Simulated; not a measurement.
Input of the run:

```
crystal:
  lattice:
    - [3.9258415304, 0.0, 0.0]
    - [0.0, 3.9258415304, 0.0]
    - [0.0, 0.0, 3.988437501]
  atoms:
    - { symbol: Sr, position: [0.5, 0.5, 0.5081637248] }
    - { symbol: Ti, position: [0.0, 0.0, 0.0102563992] }
    - { symbol: O, position: [0.5, 0.0, 0.9753342346] }
    - { symbol: O, position: [0.0, 0.5, 0.9753342346] }
    - { symbol: O, position: [0.0, 0.0, 0.4749123568] }
basis:
  ecutwfc: 420
kpoints:
  mp_grid: { grid: [8, 8, 8] }
  band_path:
    path:
      - [[0.0, 0.0, 0.0], [0.0, 0.5, 0.0], [0.5, 0.5, 0.0], [0.0, 0.0, 0.0], [0.0, 0.0, 0.5], [0.0, 0.5, 0.5], [0.5, 0.5, 0.5], [0.0, 0.0, 0.5]]
      - [[0.0, 0.5, 0.0], [0.0, 0.5, 0.5]]
      - [[0.5, 0.5, 0.0], [0.5, 0.5, 0.5]]
    npoints: 14
hamiltonian:
  xc: pbe
scf:
  occupations: { method: gaussian, width: 0.02 }
  n_extra_bands: 12
output:
  forces: true
  stress: true
  eigenvalues: true
  populations: true
  dos: { projected: true, de: 0.02, nscf_kmesh: { grid: [12, 12, 12] } }
  bader: true
  write_density: true
  write_potential: true
  elf: true
  volumetric_format: npy
```

Command:
```bash
dft run input.yaml --threads 1 --pin off --max-ram 2560MiB --backend cpu --events-out ev --progress --plain --runs-dir out
```

Predict the main features of the band structure. The path is Γ–X–M–Γ–Z–R–A–Z|X–R|M–A.

A semiconductor. The gap along this path is 1.88 eV and indirect, from the valence-band top at A to the conduction-band bottom at Γ; the smallest direct gap is 2.44 eV, at Γ. The top valence level at A is a single band, not degenerate (spin aside). The next level lies only 0.14 eV lower. The top valence band spans 1.2 eV and the lowest conduction band 2.4 eV. The direct gaps are 3.81 eV at M, 3.25 eV at X and 2.74 eV at Z.

The structure is an invented one, so it need not be a known or stable phase.

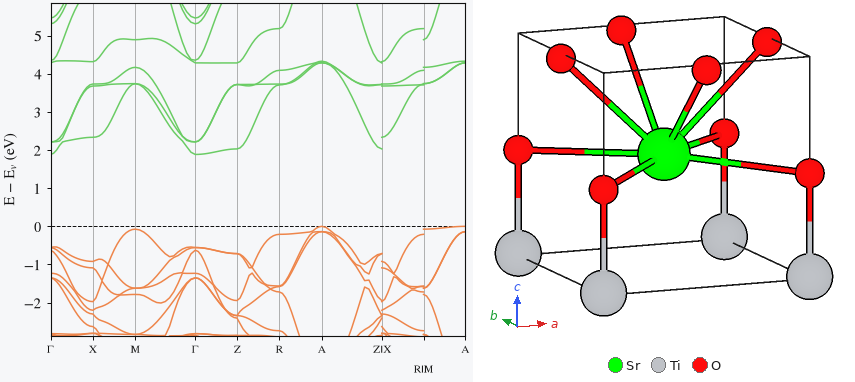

Band structure, beside the structure. Energies are counted from the top of the valence band.

The PBE single point behind this (5 atoms in its input) took 1.9 min of wall time on one thread of Arm Neoverse V1, with a peak memory of 0.47 GiB. The host was shared, and the program was a development build.
